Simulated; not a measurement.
System: Nb, space group Fd-3m (No. 227).

Starting cell:
```yaml
crystal:
  lattice:
    - [0.00000, 2.95411, 2.95411]
    - [2.95411, 0.00000, 2.95411]
    - [2.95411, 2.95411, 0.00000]
  atoms:
    - { symbol: Nb, position: [0.12500, 0.12500, 0.12500] }
    - { symbol: Nb, position: [0.87500, 0.87500, 0.87500] }
```

Method: plane-wave DFT, scalar-relativistic PAW made under PBE with cores redone for the functional, no dispersion; the given relaxed cell is scaled uniformly, energy at zero smearing counts from the unscaled cell, pressure at the given Fermi-Dirac smearing is positive in compression. Level: PBE, spin-polarised. The state reached is without moments.

```csv
setting,value
wave cutoff,420 eV
smearing width,0.05 eV
k mesh,15×15×15
```

V(given) is 25.78 Å³/atom.

Predict the energy change per atom and pressure against V/V(given). The V/V(given) takes the values 0.88, 0.92, 0.96, 1.00, 1.04, 1.08, 1.12.

A third-order Birch–Murnaghan fit gives V0 = 25.71 Å³/atom, B0 = 67.6 GPa and B′ = 4.4. The energy change per atom is 93.92 meV at V/V(given) 0.88 and 66.48 meV at 1.12; the lowest computed point is at V/V(given) 1.00 (0.00 meV). The pressure falls from 11.07 GPa at V/V(given) 0.88 to −5.98 GPa at 1.12, and changes sign near 1.00.

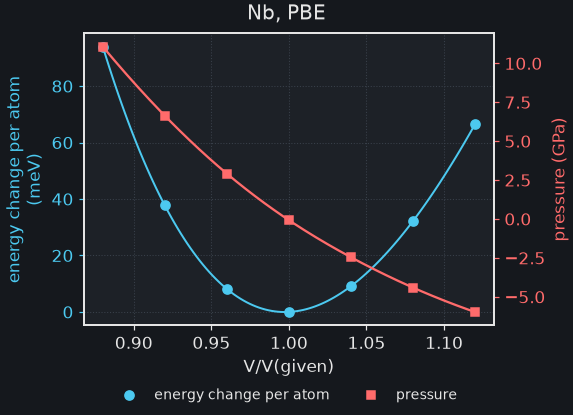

Time and hardware: 7 timed runs behind this (PBE equation of state; inputs of 2 atoms) took 3.7 to 5.3 s of wall time each (median 4.3 s), on 2 threads of Arm Neoverse V1. Launch command: `dft run input.yaml --threads 2 --pin off --max-ram 6144MiB --backend cpu --events-out ev --progress --plain --runs-dir out`. The hosts were shared, and the program was a development build.
